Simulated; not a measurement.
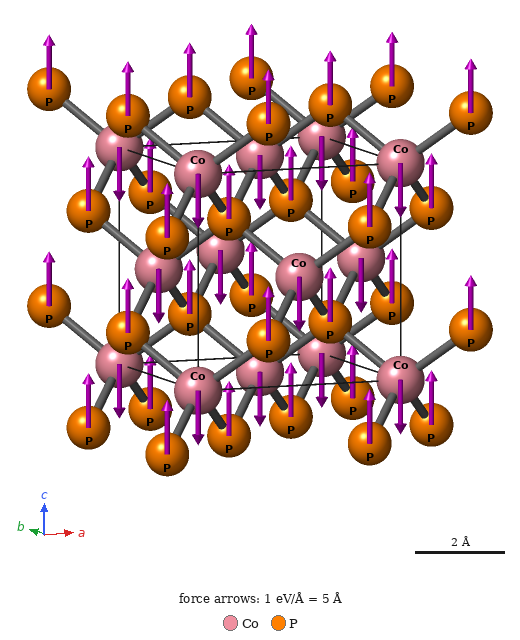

A changed version of solid CoP (built on the zincblende type), with the computed forces as purple arrows. Besides, the cell is strained by +1.0 % along [1 1 0], −1.0 % along [1 −1 0], none along the third axis (volume 0.0 %). Style: ball-and-stick. Shown: the conventional cell (4 times the calculation's cell), from a free direction. Lengths and directions refer to the drawn axes.

The calculation used an electronic-structure code, DFT PBE, scalar-relativistic, plane waves, PAW. Set-up: plane-wave cutoff 420 eV; k-point mesh 12 × 12 × 12; occupations gaussian; smearing width 0.05 eV; collinear spin.

Where do the forces point?

Answer. The atoms keep their fractional coordinates. No relaxation follows. Among the bonded contacts that change: Co–P 2.152 → 2.137 to 2.166 Å. The space group (tolerance 0.01 Å) goes from F-43m (No. 216) to Imm2 (No. 44). The energy changes by less than 1 meV per atom. The pressure goes from 0.0 to 0.0 GPa. The principal stresses (compression positive) are 0.9 GPa along [1 −1 0], 0.1 GPa along c, −0.8 GPa along [1 1 0]. The largest forces, 0.25 eV/Å, act on Co and P; on the P atom it points along +c. It is metallic before and after.

Time and hardware: of two timed runs behind this (PBE single point; inputs of 2 atoms), the shorter took 5 s of wall time and the longer 20 s, on 2 threads of Arm Neoverse V2. Launch command: `dft run input.yaml --threads 2 --pin off --max-ram 2662MiB --backend cpu --events-out ev --progress --plain --runs-dir out`. The hosts were shared, so the times are rough. The program was a development build.
